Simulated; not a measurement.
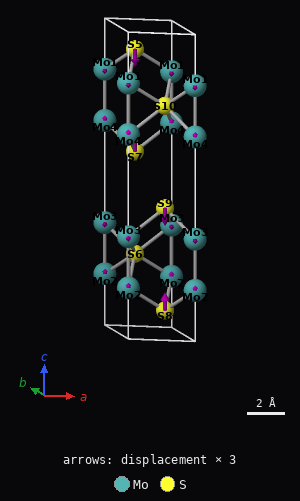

This is a relaxation of crystalline Mo2S3 (a generated structure, set up in P6_3/mmc) (coarse preliminary run). The starting structure is drawn; purple arrows show the displacements (the part carried along by the change of the cell is left out), magnified 3 times.

Style: ball-and-stick. Shown: the cell of the calculation, slightly off an axis.

The calculation used DFT PBE, scalar-relativistic, plane waves, PAW.

Input file:
```yaml
crystal:
  lattice:
    - [3.66906475, 0.0, 0.0]
    - [-1.83453237, 3.17750328, 0.0]
    - [0.0, 0.0, 17.06115108]
  atoms:
    - { symbol: Mo, position: [0.0, 0.0, 0.83333333], spin: 1.0 }
    - { symbol: Mo, position: [0.0, 0.0, 0.16666667], spin: 1.0 }
    - { symbol: Mo, position: [0.0, 0.0, 0.33333333], spin: 1.0 }
    - { symbol: Mo, position: [0.0, 0.0, 0.66666667], spin: 1.0 }
    - { symbol: S, position: [0.33333333, 0.66666667, 0.91666667] }
    - { symbol: S, position: [0.33333333, 0.66666667, 0.25] }
    - { symbol: S, position: [0.33333333, 0.66666667, 0.58333333] }
    - { symbol: S, position: [0.66666667, 0.33333333, 0.08333333] }
    - { symbol: S, position: [0.66666667, 0.33333333, 0.41666667] }
    - { symbol: S, position: [0.66666667, 0.33333333, 0.75] }
basis:
  ecutwfc: 420
kpoints:
  mp_grid: { grid: [6, 6, 1] }
hamiltonian:
  xc: pbe
scf:
  occupations: { method: gaussian, width: 0.1 }
  lower_state_search: "off"
output:
  forces: true
  stress: true
  eigenvalues: true
  populations: true
magnetization:
  spin_polarized: true
relax:
  adjacent_minimum: "off"
  f_tol: 0.04
  max_steps: 70
  cell: { stress_tol: 0.4 }
```

Command:
```bash
dft run input.yaml --threads 1 --pin off --max-ram 2560MiB --backend cpu --events-out ev --progress --plain --runs-dir out
```

Q: Atoms of which element are displaced furthest, and by how much?

A: Sulfur: up to 0.34 Å, against 0.09 Å for molybdenum.

Q: Describe the change and its energy.

A: The largest moves relative to the cell, 0.34 Å, are those of S5, S7, S8 and S9. S5 goes along −c. Largest moves by element: S 0.34 Å, Mo 0.09 Å. Cell: a = b 3.669 → 3.166 Å (−13.7 %), c 17.061 → 21.755 Å (+27.5 %). Volume −5.1 %. Among the contacts that change: Mo1–Mo4 2.844 → 3.443 Å, Mo1–S5 2.551 → 2.409 Å, Mo1–S10 2.551 → 2.511 Å. Among the angles between lasting bonds that change: Mo2–S6–Mo3 67.7° → 86.6°, S6–Mo3–S6 92.0° → 78.2°, Mo2–S6–Mo2 92.0° → 78.2°. The space group stays P6_3/mmc (No. 194). After 13 accepted moves (16 points after the start) the energy has fallen by 2.649 eV per cell of the calculation. Largest force component: 1.2 eV/Å at the start, 0.013 eV/Å at the end. Pressure: −7.90 GPa at the start and 0.14 GPa at the end. The line search rejected the trial step at point 9 of the run, counted from 0. The SCF was repeated twice at an unchanged geometry on a basis and grid sized afresh for the cell, which shifted the energy by 30.0 meV per cell of the calculation at most. The program noted that the starting moments weren't kept. Cost: 6.7 min on 1 thread of Arm Neoverse N1, with other jobs on the host, peak memory 0.54 GiB.
